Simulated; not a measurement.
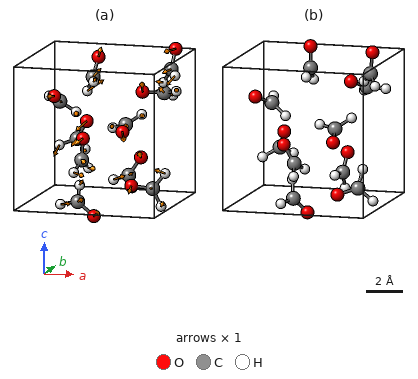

The structure of an amorphous cell of composition H$_{2}$CO before (left) and after (right) a relaxation, at one scale. The orange arrows give the displacements, at their true length.

A ball-and-stick model of the cell of the calculation, seen slightly off an axis.

The cell holds 10 H2CO. The run prepares the start of a later molecular dynamics calculation, from a guessed geometry.

Theory: DFT LDA, scalar-relativistic, plane waves, PAW. Set-up: plane-wave cutoff 420 eV; k-point mesh 1 × 1 × 1; occupations fermi dirac; smearing width 0.02 eV; no spin polarisation; atoms relaxed in a fixed cell; force threshold 0.3 eV/Å; at most 15 steps.

What changed between the two?

Answer. The relaxation stopped without meeting its thresholds, so the last structure isn't shown to be converged. It used up its limit of 15 steps. An H atom moves most: 1.19 Å along [3 2 2]. By element the largest moves are H 1.19 Å, O 0.98 Å, C 0.70 Å. The lattice vectors keep their values. Some distances before and after: C–H 1.104 → 1.129 Å, C–O 1.220 → 1.205 Å. Over 12 accepted moves (14 points after the start) the energy falls by 63.2 meV per atom. Largest force component: 2.5 eV/Å at the start, 0.49 eV/Å at the end. The line search rejected the trial steps at points 8, 12 of the run, counted from 0.

Limits of the set-up: the program's low-accuracy preset was used; the periodic images lie only 8.2 Å apart, so the values are limited by the cell's size.

A run of the LDA relaxation behind this (40 atoms in its input) lasted 42 s of wall time on one thread of Arm Neoverse V2. The command was `dft run input.yaml --threads 1 --pin off --max-ram 3072MiB --backend cpu --events-out ev --progress --plain --runs-dir out`. The host was shared with other jobs. The program was a development build.
